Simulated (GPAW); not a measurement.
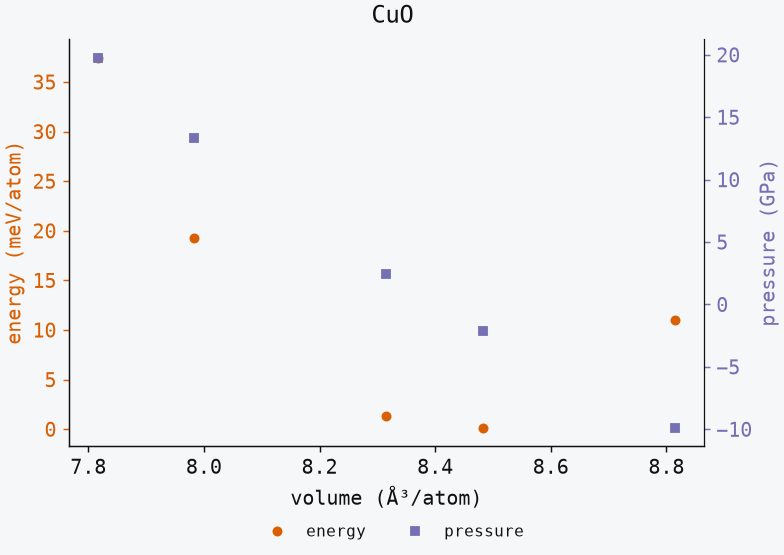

The picture above shows the energy and pressure against volume for CuO, space group Pm-3m (No. 221) (cell built by us, not taken from a database).

Structure:
```
CELL_PARAMETERS angstrom
2.55255 0.00000 0.00000
0.00000 2.55255 0.00000
0.00000 0.00000 2.55255
ATOMIC_POSITIONS crystal
Cu 0.00000 0.00000 0.00000
O 0.50000 0.50000 0.50000
```

Computed with GPAW 26.7.0: PAW DFT in plane waves, on a grid or in atomic orbitals, no spin polarisation; energies at scaled volumes of the given cell, shape and fractions fixed, counted from the fit's minimum, third-order Birch-Murnaghan fit. Level: LDA.

k mesh 10×10×10; occupations Fermi–Dirac; smearing width 0.05 eV; potentials GPAW PAW data sets (gpaw data 1.2.1); wave cutoff 800 eV; program settings basis pw.

The points at volume 8.1493 Å³/atom and 8.6482 Å³/atom are left out of the plot. What values does the calculation give there?

| volume (Å³/atom) | energy (meV/atom) | pressure (GPa) |
| --- | --- | --- |
| 8.1493 | 7.41 | 7.57 |
| 8.6482 | 3.57 | −6.21 |

Timing: the LDA equation of state behind this (2 atoms in its input) took 2.4 min of wall time on one thread of Arm Neoverse V1. The host was shared with other jobs, which can slow a run.
